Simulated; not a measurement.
System: Pd, space group P6_3/mmc (No. 194).

The given structure:
```
CELL_PARAMETERS angstrom
2.77414 0.00000 0.00000
-1.38707 2.40248 0.00000
0.00000 0.00000 4.62631
ATOMIC_POSITIONS crystal
Pd 0.33333 0.66667 0.25000
Pd 0.66667 0.33333 0.75000
```

Method: periodic Kohn-Sham DFT of a crystal at fixed atoms, scaled to the stated factor times the given cell, energy less spherical unpolarised free atoms. Level: PBE.

| setting | value |
| --- | --- |
| method | all-electron LAPW |
| relativity | scalar |
| k mesh | 15×15×8 |
| occupations | Fermi–Dirac |
| smearing width | 0.08 eV |
| basis error target | 0.25 (meV/atom) |
| nucleus | Gaussian |

V(given) is 15.42 Å³/atom.

Describe the result: the energy less free atoms against V/V(given). The V/V(given) takes the values 0.941, 0.980, 1.000, 1.020, 1.060.

A third-order Birch–Murnaghan fit gives V0 = 15.41 Å³/atom, B0 = 165 GPa and B′ = 5.3. The energy less free atoms is −3.6808 eV/atom at V/V(given) 0.941 and −3.6864 eV/atom at 1.060; the lowest computed point is at V/V(given) 1.000 (−3.7122 eV/atom).

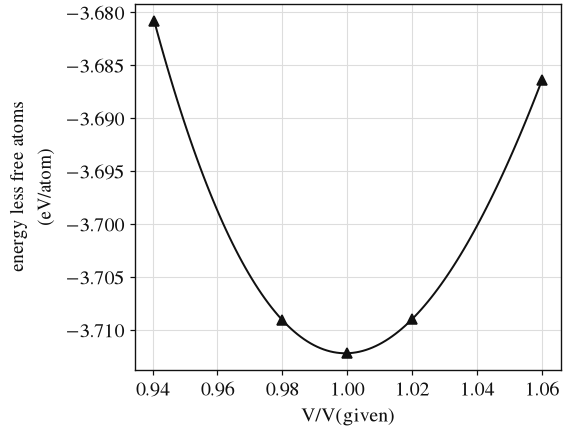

Keep in mind: the atomic fractions, and in a volume scan the shape, are frozen while scaling, which makes layered, chain and framework solids too stiff.

Cost: 5 timed runs behind this (inputs of 2 atoms) took 50 to 60 s of wall time each (median 51 s), on one thread (processor not recorded). The program was a development build.
